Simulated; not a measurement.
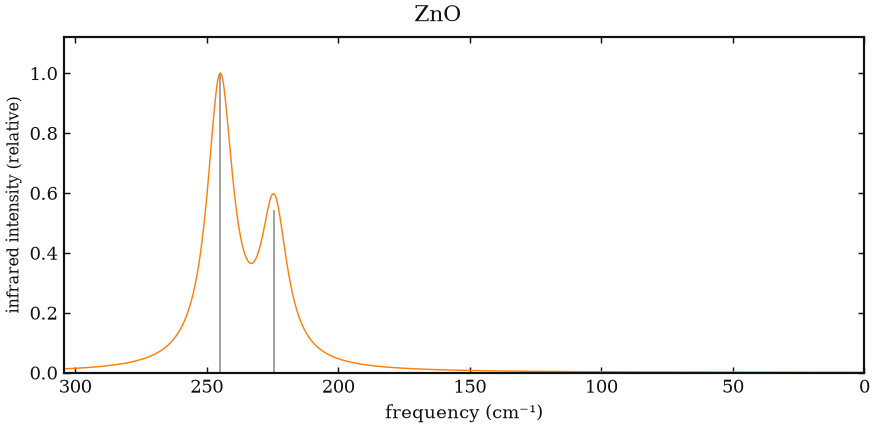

Caption: Infrared spectrum of the zone-centre phonons for ZnO, space group P6_3/mmc (No. 194) (cell built by us, not taken from a database). Lines are broadened by Lorentzians of 12 cm⁻¹ full width; the spectrum is scaled to its strongest line. These are zero-field (TO) frequencies; inactive modes don't show.

The strongest infrared line is at 244.9 cm⁻¹, followed by 224.4 (54 % of it).

How it was computed, with an electronic-structure code: perturbation theory at the zone centre of a relaxed insulator, optical modes (intensities summed over a level), dielectric tensors and Born charges, a negative frequency is imaginary, spin-unpolarised plane waves. Level: PBEsol.

- periodic directions: 3
- potentials: PAW
- wave cutoff: 420 eV
- k mesh: 9×9×4

Structure:
```
Zn O
1.0
     2.97762    0.00000    0.00000
    -1.48881    2.57869    0.00000
     0.00000    0.00000    5.11923
Zn O
2 2
Direct
  0.00000 0.00000 0.00000
  0.00000 0.00000 0.50000
  0.33333 0.66667 0.25000
  0.66667 0.33333 0.75000
```

Note: response not fully shown to be converged on the k mesh.

Cost: the PBEsol phonon run behind this took 88 s of wall time on 2 threads of Arm Neoverse V1, with a peak memory of 0.95 GiB. The command was `dft run input.yaml --threads 2 --pin off --max-ram 2211MiB --backend cpu --events-out ev --progress --plain --runs-dir out`. The host was shared with other jobs. The program was a development build.
